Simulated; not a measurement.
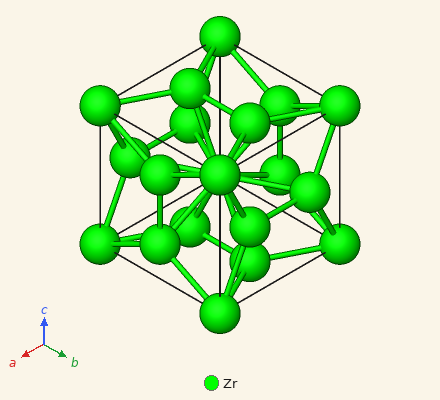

The structure, seen along [111]; the drawing may span several cells.

Structure (in its standard cell), the input geometry of an electronic-structure calculation (not necessarily at equilibrium); the starting structure was generated, so it need not be a known form of this composition:

```
CELL_PARAMETERS angstrom
5.54677 0.00000 0.00000
0.00000 5.54677 0.00000
0.00000 0.00000 5.54677
ATOMIC_POSITIONS crystal
Zr 0.00000 0.00000 0.00000
Zr 0.50000 0.50000 0.50000
Zr 0.25000 0.00000 0.50000
Zr 0.75000 0.00000 0.50000
Zr 0.50000 0.25000 0.00000
Zr 0.50000 0.75000 0.00000
Zr 0.00000 0.50000 0.25000
Zr 0.00000 0.50000 0.75000
```

Predict the [111] zone-axis pattern (120 kV, kinematic, B = 0.8 Å²).

Answer. The spots form a hexagonal net with both shortest vectors at d = 3.92 Å, 60.0° apart. They are 0 -1 1 (itself too weak to see) and 1 -1 0 (itself too weak to see). The pattern has symmetry 6mm. Reflections such as 0 1 -1, 1 -1 0, 1 0 -1 are allowed by the space group alone, but for these atoms absent or too weak to see.

Strongest reflections with d > 1.14 Å, one of each family (|F|² from tabulated Gaussian fits of the electron scattering factors, times a small damping for the curvature of the Ewald sphere):

```
    hkl  d (Å)  I (strongest = 100)
2 -1 -1  2.264                  100
3 -1 -2  1.482                   37
```

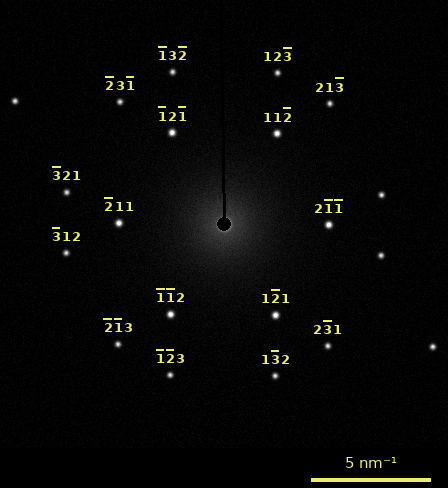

Calculated pattern, seen from the source side with [111] pointing towards the source.

Time and hardware: the calculation behind this (8 atoms in its input) needed 7.9 s (wall time) on 2 threads (processor not recorded). The program was a development build.
